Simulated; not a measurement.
# Geometry relaxation, with input and output: La

La (I4₁/amd, 2 atoms in the cell), computed with DFT, PBE, PAW with the program's default frozen-core files, scalar-relativistic, no spin polarisation.

Its volume is 0.45 times that of the source entry. It belongs to a series of runs on one base structure; here: shape and atoms relaxed at 0.45 of the volume. Figures and captions count atoms from 1; the log counts them from 0 in places.

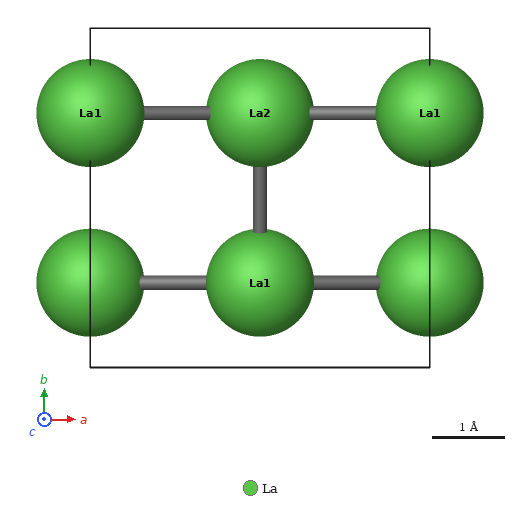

Figure 1. The structure as given in the input (ball-and-stick view of the cell 2 times as large as that of the calculation, set on its symmetry axes, along the c axis; atoms are numbered from 1 in the order of the input). An atom can appear more than once, as a periodic image. Near neighbours in the periodic cell (some may lie outside the picture): La has 4 La at 2.49 Å.

Input:
```yaml
crystal:
  lattice:
    - [-2.38324898, 2.38324898, 1.4121966584]
    - [2.38324898, -2.38324898, 1.4121966584]
    - [2.38324898, 2.38324898, -1.4121966584]
  atoms:
    - { symbol: La, position: [-0.375, -0.125, -0.25] }
    - { symbol: La, position: [0.375, 0.125, 0.25] }
kpoints:
  mp_grid: { grid: [13, 13, 13] }
scf:
  occupations: { method: fermi_dirac, width: 0.08 }
hamiltonian:
  xc: pbe
  pseudopotentials: { kind: paw }
output:
  forces: true
  stress: true
  write_density: true
  write_potential: true
  elf: true
  volumetric_format: npy
relax:
  f_tol: 0.005
  max_steps: 30
  cell: { stress_tol: 0.64, fix: [volume] }
```

Hardware: 1 thread of Arm Neoverse V2, 24 GiB of memory available, shared host.

Launched with:
```bash
dft run input.yaml --threads 1 --pin off --max-ram 2048MiB --backend cpu --events-out ev --progress --plain --runs-dir out
```

Log:
```
Engine: dft, aarch64-unknown-linux-gnu
Pseudopotentials: kind: paw
Pseudopotential: La, paw, valence charge 11, recommended cutoff 420 eV (normal), La.paw
Functional definition: PBE
  parameter kappa = 0.804
  parameter beta = 0.06672455060314922
  exchange = pbe_x(kappa = kappa, mu = beta*pi^2/3)
  correlation = pbe_c(beta = beta)
Crystal: 2 atoms, lattice volume = 32.084 Å³
Basis set: ecut = 420 eV, 621 PW (Γ), exchange–correlation on 50×50×50 points (8 copies of the dense FFT grid, shifted against one another)
Bands: 15, of which v1, the nominal top of the filled ones, is band 11 counted from 1 (10 counted from 0)
Symmetry: 16 space group operations
Space group: I41/amd (ITA 141), of the structure as read, at distance tolerance 3.2e-5 Å
k-points: 196 of 2197
Non-local potential: La, projectors of the file, l = 0: 3, l = 1: 2, l = 2: 2, l = 3: 3
PAW form: soft (Blöchl's): semilocal exchange-correlation on the pseudo side does not see the compensation charge
PAW one-centre angular grid: La, 590 points (default); XC on 64 Gauss nodes
Initial density: superposition of atomic densities (neutral atoms: chi_scale 0, normalization atom), corrected by the library's trained network
Initial wavefunctions: pseudopotential atomic-orbital guess
Functional: x = pbe(κ = 0.804, μ = 0.2195149727645171), c = pbe(β = 0.06672455060314922)
SCF iter   1: F=—  HF=-12492.198636 eV  |F-HF|=—  |Δ(HF+E_count)|=         —  Δρ=3.11e-2  dr2=1.04e-1  ethr=1.77e-3  ⟨swp⟩=5.3  Hψ=15742  notcnv=0
preconditioner: auto → none  [metal: Δε(μ)=0.012 eV  Ē_g=13.093 eV  σ=0.080 eV  W_gap=0.04  n_scr=4 (ndim 8)  ℏωp=27.8 eV  f_vac=0.000  D(μ)=1.51/eV (n_scr^D=16)  sad-step TF]
SCF iter   2: F=—  HF=-12492.177317 eV  |F-HF|=—  |Δ(HF+E_count)|=   2.13e-2  Δρ=1.68e-2  dr2=2.90e-2  ethr=4.72e-4  ⟨swp⟩=2.6  Hψ=6013  notcnv=0
SCF iter   3: F=—  HF=-12492.169886 eV  |F-HF|=—  |Δ(HF+E_count)|=   7.43e-3  Δρ=8.52e-4  dr2=1.14e-4  ethr=1.32e-4  ⟨swp⟩=3.1  Hψ=5879  notcnv=0
SCF iter   4: F=—  HF=-12492.169955 eV  |F-HF|=—  |Δ(HF+E_count)|=   6.93e-5  Δρ=3.26e-4  dr2=3.29e-5  ethr=5.20e-7  ⟨swp⟩=2.3  Hψ=5353  notcnv=0
SCF iter   5: F=—  HF=-12492.169953 eV  |F-HF|=—  |Δ(HF+E_count)|=   2.19e-6  Δρ=4.67e-5  dr2=3.64e-7  ethr=1.50e-7  ⟨swp⟩=2.4  Hψ=5407  notcnv=0
SCF iter   6: F=-12492.169953 eV  HF=-12492.169953 eV  |F-HF|=2.86e-9  |Δ(HF+E_count)|=   1.88e-7  Δρ=6.12e-6  dr2=5.61e-9  ethr=4.55e-10  ⟨swp⟩=9.6  Hψ=21555  notcnv=0
SCF 1 converged in 6 iterations: F = -12492.169953 eV  dr2 = 5.61e-9
  Residual-converged pass: ⟨swp⟩=1.0  Hψ=3726  notcnv=0  max |occ|·‖R‖ = 7.1e-9 eV (tolerance 1.0e-8 eV)  dr2=5.61e-9  dr2_onsite=5.63e-9  max |Δocc| = 1.5e-10
  greatest PAW one-centre occupation: 0.962 electrons in one spin orbital (limit 2), on the La atom at site 1 (counted from 0), in its partial waves of l = 0
relax step   1: F+E_penalty+E_count = -12492.16995303 eV  Δ(F+E_penalty+E_count) = +0.000e0 eV  max|allowed force component| = 6.939e-18 eV/Å  Δτ_max = 0.0000 Å  P = +141.436 GPa  Ω = 32.084 Å³  fix = [volume]  reactions: volume +141.436 GPa  (6 SCF iters, dr2 threshold 1.00e-7 eV, accepted)
Basis set: ecut = 420 eV, 617 PW (Γ), exchange–correlation on 50×50×50 points (8 copies of the dense FFT grid, shifted against one another)
Initial density: handed on by an earlier stage of this run
Initial wavefunctions: those handed on with the density
iter 1 solved again at ethr=2.21e-4 eV; its pass at ethr=3.10e-3 eV (dr2=4.85e-2 eV) is discarded
SCF iter   1: F=—  HF=-12492.405944 eV  |F-HF|=—  |Δ(HF+E_count)|=         —  Δρ=1.15e-2  dr2=4.97e-2  ethr=2.21e-4  ⟨swp⟩=1.6  Hψ=29897  notcnv=0
preconditioner: auto → none  [metal: Δε(μ)=0.020 eV  Ē_g=13.023 eV  σ=0.080 eV  W_gap=0.06  n_scr=4 (ndim 8)  ℏωp=27.8 eV  f_vac=0.000  D(μ)=1.69/eV (n_scr^D=16)]
SCF iter   2: F=—  HF=-12492.387608 eV  |F-HF|=—  |Δ(HF+E_count)|=   1.83e-2  Δρ=3.22e-3  dr2=2.29e-3  ethr=2.21e-4  ⟨swp⟩=3.3  Hψ=5818  notcnv=0
SCF iter   3: F=—  HF=-12492.386999 eV  |F-HF|=—  |Δ(HF+E_count)|=   6.09e-4  Δρ=1.01e-3  dr2=1.39e-4  ethr=1.04e-5  ⟨swp⟩=2.2  Hψ=5041  notcnv=0
SCF iter   4: F=—  HF=-12492.386980 eV  |F-HF|=—  |Δ(HF+E_count)|=   1.93e-5  Δρ=1.24e-4  dr2=3.37e-6  ethr=6.32e-7  ⟨swp⟩=2.2  Hψ=4866  notcnv=0
SCF iter   5: F=-12492.386979 eV  HF=-12492.386979 eV  |F-HF|=3.53e-8  |Δ(HF+E_count)|=   9.51e-7  Δρ=3.16e-5  dr2=7.20e-8  ethr=9.09e-10  ⟨swp⟩=11.0  Hψ=28628  notcnv=0
SCF 2 converged in 5 iterations: F = -12492.386979 eV  dr2 = 7.20e-8
relax step   2: F+E_penalty+E_count = -12492.38697921 eV  Δ(F+E_penalty+E_count) = -2.170e-1 eV  max|allowed force component| = 6.939e-18 eV/Å  Δτ_max = 0.0000 Å  P = +133.650 GPa  Ω = 32.084 Å³  energy of the carried Pulay correction = +1.211e-5 eV  fix = [volume]  reactions: volume +133.650 GPa  (5 SCF iters, dr2 threshold 2.00e-7 eV, accepted)
iter 1 solved again at ethr=3.82e-7 eV; its pass at ethr=3.10e-3 eV (dr2=8.41e-5 eV) is discarded
SCF iter   1: F=—  HF=-12492.387363 eV  |F-HF|=—  |Δ(HF+E_count)|=         —  Δρ=4.65e-4  dr2=7.84e-5  ethr=3.82e-7  ⟨swp⟩=3.3  Hψ=27239  notcnv=0
preconditioner: auto → none  [metal: Δε(μ)=0.005 eV  Ē_g=13.030 eV  σ=0.080 eV  W_gap=0.02  n_scr=4 (ndim 8)  ℏωp=27.8 eV  f_vac=0.000  D(μ)=1.72/eV (n_scr^D=16)]
SCF iter   2: F=—  HF=-12492.387334 eV  |F-HF|=—  |Δ(HF+E_count)|=   2.89e-5  Δρ=1.21e-4  dr2=3.10e-6  ethr=3.56e-7  ⟨swp⟩=2.5  Hψ=4999  notcnv=0
SCF iter   3: F=-12492.387333 eV  HF=-12492.387333 eV  |F-HF|=1.58e-8  |Δ(HF+E_count)|=   7.50e-7  Δρ=3.83e-5  dr2=1.74e-7  ethr=9.09e-10  ⟨swp⟩=10.8  Hψ=27386  notcnv=0
SCF 3 converged in 3 iterations: F = -12492.387333 eV  dr2 = 1.74e-7
  Residual-converged pass: ⟨swp⟩=1.1  Hψ=3737  notcnv=0  max |occ|·‖R‖ = 7.0e-9 eV (tolerance 1.0e-8 eV)  dr2=1.74e-7  dr2_onsite=3.03e-8  max |Δocc| = 1.5e-10
relax step   3: F+E_penalty+E_count = -12492.38733286 eV  Δ(F+E_penalty+E_count) = -3.537e-4 eV  max|allowed force component| = 2.776e-17 eV/Å  Δτ_max = 0.0000 Å  P = +133.425 GPa  Ω = 32.084 Å³  energy of the carried Pulay correction = +1.260e-5 eV  fix = [volume]  reactions: volume +133.425 GPa  (3 SCF iters, dr2 threshold 2.00e-7 eV, accepted)
Initial wavefunctions: pseudopotential atomic-orbital guess (no wavefunctions were taken with the density)
iter 1 solved again at ethr=8.84e-8 eV; its pass at ethr=3.10e-3 eV (dr2=1.94e-5 eV) is discarded
SCF iter   1: F=—  HF=-12492.387287 eV  |F-HF|=—  |Δ(HF+E_count)|=         —  Δρ=1.03e-4  dr2=7.26e-7  ethr=8.84e-8  ⟨swp⟩=3.6  Hψ=24520  notcnv=0
preconditioner: auto → none  [metal: Δε(μ)=0.015 eV  Ē_g=13.027 eV  σ=0.080 eV  W_gap=0.05  n_scr=4 (ndim 8)  ℏωp=27.8 eV  f_vac=0.000  D(μ)=1.72/eV (n_scr^D=16)]
SCF iter   2: F=—  HF=-12492.387287 eV  |F-HF|=—  |Δ(HF+E_count)|=   5.37e-7  Δρ=5.03e-5  dr2=1.61e-7  ethr=3.30e-9  ⟨swp⟩=2.1  Hψ=4065  notcnv=0
SCF iter   3: F=-12492.387287 eV  HF=-12492.387287 eV  |F-HF|=5.46e-11  |Δ(HF+E_count)|=   1.64e-7  Δρ=2.63e-6  dr2=8.75e-10  ethr=1.49e-11  ⟨swp⟩=7.9  Hψ=22611  notcnv=0
SCF 4 converged in 3 iterations: F = -12492.387287 eV  dr2 = 8.75e-10
relax step   4: F+E_penalty+E_count = -12492.38728737 eV  Δ(F+E_penalty+E_count) = +4.549e-5 eV  max|allowed force component| = 3.469e-17 eV/Å  Δτ_max = 0.0000 Å  P = +133.428 GPa  Ω = 32.084 Å³  fix = [volume]  reactions: volume +133.428 GPa  stress off target by 4.55e-2 GPa on what of the cell is left free  SCF on the basis re-selected at this cell (its energy is not comparable with the rows above)  (3 SCF iters)
```

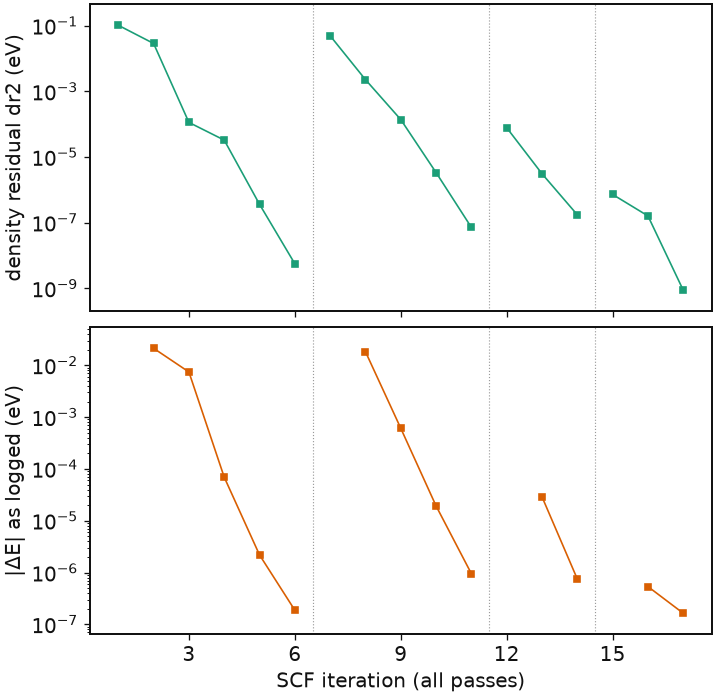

Figure 2. Convergence of the self-consistent field: density residual dr2 and size of the energy change against the SCF iteration. The dotted lines part the SCF passes of the relaxation: geometry steps, rejected trials and re-solves on a re-selected basis. The passes take 6, 5, 3 and 3 iterations.

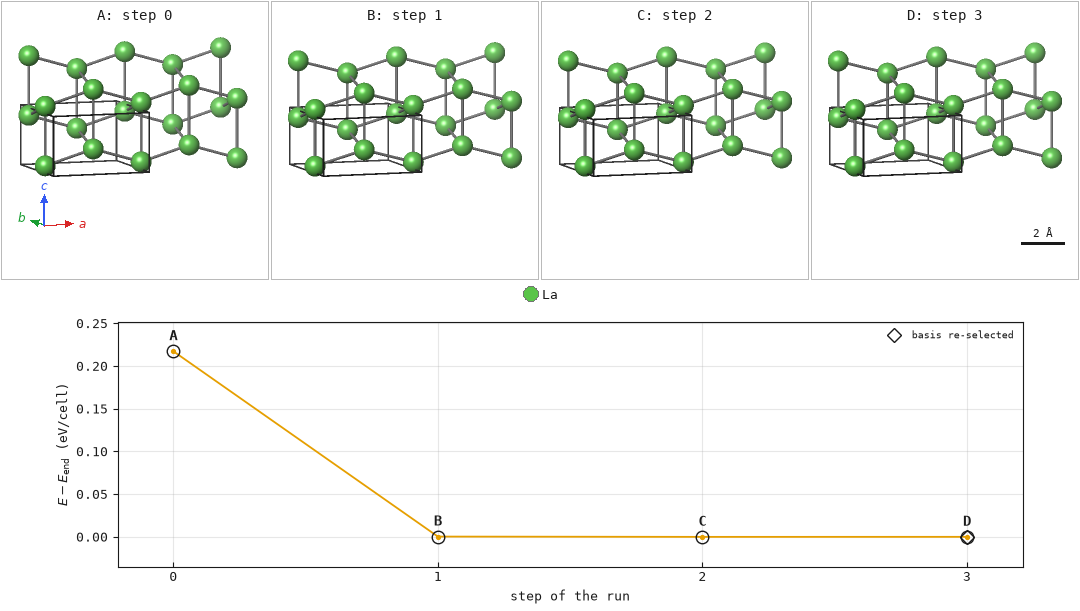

Figure 3. Frames of the relaxation (ball-and-stick view of the cell 2 times as large as that of the calculation, set on its symmetry axes, repeated 2 × 1 × 2, seen slightly off an axis) above the curves, on which the letters mark them (the first geometry is step 0 here and step 1 in the log).

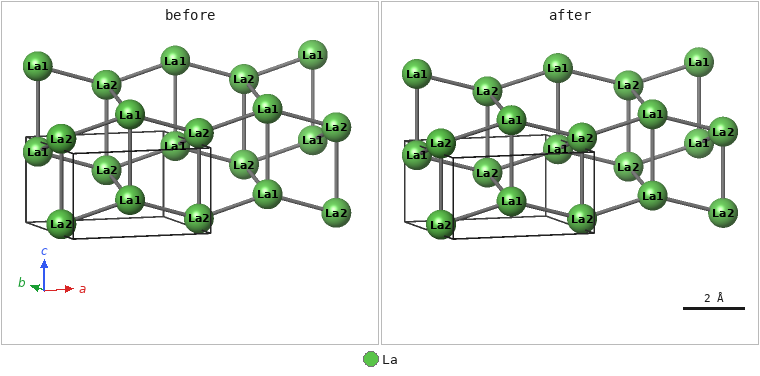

Figure 4. Before (left) and after (right) the relaxation, at one scale (ball-and-stick view of the cell 2 times as large as that of the calculation, set on its symmetry axes, repeated 2 × 1 × 2, seen slightly off an axis). The atoms keep their places relative to the cell (all moves are under 0.005 Å). The drawn cell changes at constant volume: a = b 4.766 → 4.891 Å (+2.6 %), c 2.824 → 2.683 Å (−5.0 %). Distances before and after: La1–La1 2.824 → 2.683 Å, La1–La2 2.486 → 2.536 Å. Among the angles that change: La2–La1–La2 147.0° → 149.3°. The space group stays I4_1/amd (No. 141). After 2 geometry steps the energy has fallen by 0.217 eV per cell of the calculation. All forces vanish by symmetry, so only the cell relaxes. Pressure: 141.44 GPa at the start and 133.43 GPa at the end. A last SCF at the same geometry on a re-selected plane-wave basis shifts the energy by +0.0 meV per cell of the calculation. (Atoms are counted from 1 in the order of the input.)

```
basis re-selected at this cell: Δ(F+E_penalty+E_count) = +4.549e-5 eV, ΔP = +0.003 GPa vs the last step (what re-selecting the basis moved, of the pressure what is left beyond the Pulay correction that the steps carried, after the strain that the cell walked since its last selection, with what the two solves' SCF thresholds leave and, on support functions, any second-order correction that the steps lacked; it is no measure of the basis error at this ecutwfc). This SCF's stress stands 4.55e-2 GPa from its target on what of the cell is left free (relax.cell.stress_tol is 6.40e-1 GPa) and its largest allowed force component is 3.47e-17 eV/Å (relax.f_tol is 5.00e-3 eV/Å): within both
SCF converged after 3 iterations
Free energy (F): -12492.387287 eV
Harris-Foulkes:  -12492.387287 eV  (|F-HF|=5.46e-11)
Internal energy: -12492.350150 eV  (E = F + TS)
E sigma→0 (E₀):  -12492.368719 eV
Entropy (-TS):   -0.037137 eV (-18.569 meV/atom)
Fermi energy:    26.613741 eV
--- Per-component energies (eV) ---
  E_band       = 252.133682
  E_kinetic    = 445.857122
  E_local      = -109.504249  (includes V_loc(G=0)·N_el)
  E_nonlocal   = 199.605420
  E_hartree    = 85.162447
  E_xc         = -298.588625
  E_vxc        = -322.578944  (∫ρ·V_xc dr)
  E_paw        = -10840.282135  (= ΣΔE_a)
  E_vpaw       = -131.570398  (= ΣTr[D̂ρ^β])
  E_aug_tail   = -0.000000  (compensation charges beyond the density's cutoff)
  E_ewald      = -1974.600129
  E_smearing   = -0.037137  (= −TS)
  E_closure    = 0.000000  (closes the sum)
  Σ components = -12492.387287   (vs F -12492.387287, Δ=0.00e0)
--- Forces (eV/Å), atoms counted from 1 ---
  atom   1  La     0.00000000     0.00000000     0.00000000
  atom   2  La     0.00000000    -0.00000000     0.00000000
  max |Σ_I F_I| component: 1.39e-17 eV/Å
--- Stress (GPa, compression-positive) ---
      133.450531       0.000000       0.000000
        0.000000     133.450531      -0.000000
        0.000000       0.000000     133.382274
  P = ⅓ Tr σ = 133.4278 GPa (1334.278 kbar)
--- Band table (eV; the first three rows and the last of 196) ---
  k-point 0: bands = ["-8.6601", "-3.3559", "6.7038", "6.7038", "14.3372", "14.5138", "14.6370", "14.6370", "19.8292", "25.0031", "25.9161", "25.9388", "27.6485", "27.6592", "27.6592"]
  k-point 1: bands = ["-8.6052", "-3.4761", "6.7695", "6.8091", "13.9152", "14.4432", "14.5089", "14.8463", "20.0230", "25.2021", "25.8479", "25.8603", "27.6133", "27.7663", "27.8385"]
  k-point 2: bands = ["-8.4415", "-3.8143", "6.9657", "7.1106", "13.1997", "13.9124", "14.4976", "14.9740", "20.5919", "25.6751", "25.6835", "25.7517", "27.7719", "28.0192", "28.0399"]
  k-point 195: bands = ["-6.1388", "-6.0555", "4.6763", "4.7724", "13.9984", "14.0208", "16.2934", "16.4519", "26.5275", "26.5339", "27.3322", "27.4526", "28.7169", "28.7658", "29.0145"]
--- Relaxed structure (3 steps of the walk, 3 accepted, 1 SCFs on fresh bases) ---
  F+E_penalty+E_count = -12492.38728737 eV   max|allowed force component| = 3.469e-17 eV/Å   (the final SCF, on the basis selected at the relaxed cell)
  cell:  # Å, volume = 32.0844 Å³
    - [-2.4452655700189303, 2.4452655700189303, 1.3414730287958774]
    - [2.4452655700189303, -2.4452655700189303, 1.3414730287958774]
    - [2.4452655700189303, 2.4452655700189303, -1.3414730287958774]
  atoms:
    - { symbol: La, position: [-0.37500000000000006, -0.12499999999999997, -0.25000000000000006] }
    - { symbol: La, position: [0.37500000000000006, 0.12499999999999997, 0.25000000000000006] }
```

File v_z.tsv:
```
# z_ang	v_es[eV]	v_tot[eV]
# format = dft-planar-average/11
# xc	pbe
# density_cutoff_ev	1680
# datasets	La=:simpson_from_first_knot:soft
# lattice	-2.445265570	2.445265570	1.341473029
# lattice	2.445265570	-2.445265570	1.341473029
# lattice	2.445265570	2.445265570	-1.341473029
# sites	2
# site	57	0.000000000	-1.222632785	-0.335368257
# site	57	-0.000000000	1.222632785	0.335368257
0.000000	1.451037e1	1.290518e0
0.148368	1.392372e1	6.368491e-1
0.296736	1.260333e1	-8.403994e-1
0.445105	1.137341e1	-2.264818e0
0.593473	1.069743e1	-3.119157e0
0.741841	1.057136e1	-3.361310e0
0.890209	1.064797e1	-3.338858e0
1.038577	1.061148e1	-3.356423e0
1.186945	1.058161e1	-3.301048e0
1.335314	1.095689e1	-2.776814e0
1.483682	1.193552e1	-1.603281e0
1.632050	1.330160e1	-5.657999e-2
1.780418	1.435563e1	1.117954e0
1.928786	1.435563e1	1.117954e0
2.077154	1.330160e1	-5.657999e-2
2.225523	1.193552e1	-1.603281e0
2.373891	1.095689e1	-2.776814e0
2.522259	1.058161e1	-3.301048e0
2.670627	1.061148e1	-3.356423e0
2.818995	1.064797e1	-3.338858e0
2.967364	1.057136e1	-3.361310e0
3.115732	1.069743e1	-3.119157e0
3.264100	1.137341e1	-2.264818e0
3.412468	1.260333e1	-8.403994e-1
3.560836	1.392372e1	6.368491e-1
```

Trajectory as extended XYZ (Å, eV, eV/Å), 4 frames, from step=1 to step=4:
```
2
Lattice="-2.3832 2.3832 1.4122 2.3832 -2.3832 1.4122 2.3832 2.3832 -1.4122" Properties=species:S:1:pos:R:3:forces:R:3 step=1 energy=-12492.16995 pressure_GPa=141.44
La    0.0000   -1.1916   -0.3530    0.0000   0.0000   0.0000
La    0.0000    1.1916    0.3530    0.0000   0.0000   0.0000
2
Lattice="-2.4428 2.4428 1.3442 2.4428 -2.4428 1.3442 2.4428 2.4428 -1.3442" Properties=species:S:1:pos:R:3:forces:R:3 step=2 energy=-12492.38698 pressure_GPa=133.65
La    0.0000   -1.2214   -0.3361    0.0000   0.0000   0.0000
La    0.0000    1.2214    0.3361    0.0000   0.0000   0.0000
2
Lattice="-2.4453 2.4453 1.3415 2.4453 -2.4453 1.3415 2.4453 2.4453 -1.3415" Properties=species:S:1:pos:R:3:forces:R:3 step=3 energy=-12492.38733 pressure_GPa=133.42
La    0.0000   -1.2226   -0.3354    0.0000   0.0000   0.0000
La    0.0000    1.2226    0.3354    0.0000   0.0000   0.0000
2
Lattice="-2.4453 2.4453 1.3415 2.4453 -2.4453 1.3415 2.4453 2.4453 -1.3415" Properties=species:S:1:pos:R:3:forces:R:3 step=4 energy=-12492.38729 pressure_GPa=133.43
La    0.0000   -1.2226   -0.3354    0.0000   0.0000   0.0000
La    0.0000    1.2226    0.3354    0.0000   0.0000   0.0000
```

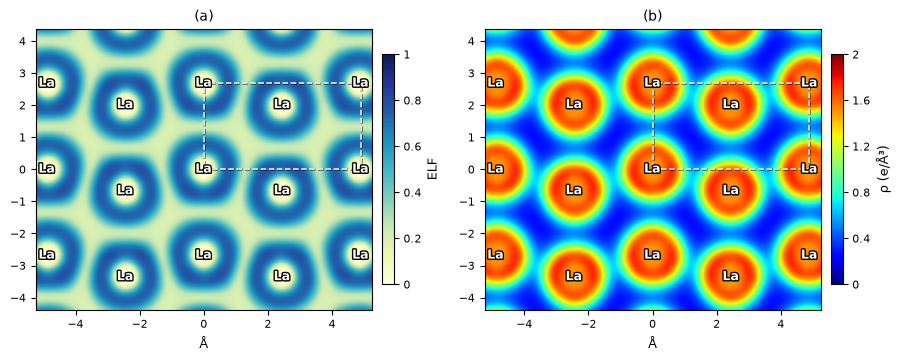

Figure 5. (a) ELF; (b) valence electron density on the (010) plane of the conventional cell. The section cuts through La sites. La–La (2.54 Å): ρ is about 0.68 e/Å³ halfway; the ELF is about 0.30 at the midpoint; no localised pair between them. La–La (2.68 Å): ρ is about 0.52 e/Å³ halfway; the ELF is about 0.25 at the midpoint; no shared electron pair. Away from the nuclei the density in this plane falls to 0.27 e/Å³ at its lowest. The strong features right at La lie inside the PAW spheres (semicore, d or f shells) and say nothing about bonding. The plotted fields are those of the smooth pseudo-waves, so they aren't physical inside the PAW spheres.

Results in brief:

- outcome: converged
- space group (tolerance 0.01 Å): I4₁/amd (141)
- electrons treated: 22
- free energy: −12492.3873 eV
- Fermi energy: 26.614 eV
- pressure: 133.43 GPa
- final volume: 32.08 Å³
- largest force (length of the vector) at the end: under 0.001 eV/Å
- final cell: a = 3.709 Å, b = 3.709 Å, c = 3.709 Å, α = 97.52°, β = 97.52°, γ = 137.60°
- wall time: 22 s
- peak memory: 0.4 GiB

Remarks:

The cell is under a pressure of 133 GPa at this level, so it is not at its volume of zero pressure.
